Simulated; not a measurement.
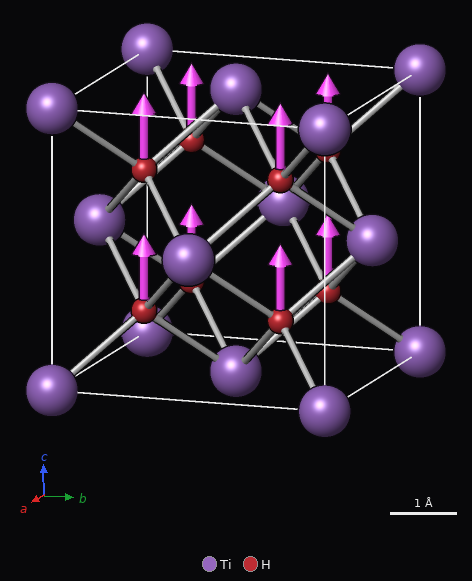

One vibrational mode of crystalline TiH2 (a generated structure) at the zone centre. The pink arrows give the relative displacements of the atoms. The picture is a ball-and-stick view of the conventional cell (4 times the calculation's cell), seen slightly off an axis. Lengths and directions refer to the drawn axes.

Method: DFT PBE, scalar-relativistic, plane waves, PAW.

The input:
```yaml
crystal:
  lattice:
    - [1.5652032673, 0.9036705276, 2.5561743551]
    - [-1.5652032673, 0.9036705276, 2.5561743551]
    - [0.0, -1.8073410554, 2.556174355]
  atoms:
    - { symbol: Ti, position: [0.0, 0.0, 0.0] }
    - { symbol: H, position: [0.249991261, 0.249991261, 0.249991261] }
    - { symbol: H, position: [0.750008739, 0.750008739, 0.750008739] }
basis:
  ecutwfc: 420
kpoints:
  mp_grid: { grid: [18, 18, 18] }
hamiltonian:
  xc: pbe
scf:
  occupations: { method: fermi_dirac, width: 0.15 }
output:
  eigenvalues: true
phonons:
  method: dfpt
  eigenvectors: true
```

Run as
```bash
dft run input.yaml --threads 1 --pin off --max-ram 2560MiB --backend cpu --events-out ev --progress --plain --runs-dir out
```

The frequencies depend somewhat on the k-mesh and the smearing.

Describe the mode and give its frequency.

This is the T₁u mode (triply degenerate; one member of the set is drawn) at 1100 cm⁻¹, the lowest optical level, infrared-active by symmetry. The Ti atoms hardly move; the H sublattice moves as a whole against them, along c; the kinetic energy is shared as H 96 %, Ti 4 %. In this calculation the crystal has no gap, so free carriers would screen its infrared response.

The PBE phonon run behind this needed 5.3 min (wall time) on one thread of Arm Neoverse N1, with a peak memory of 1.5 GiB. The host was shared, and the program was a development build.
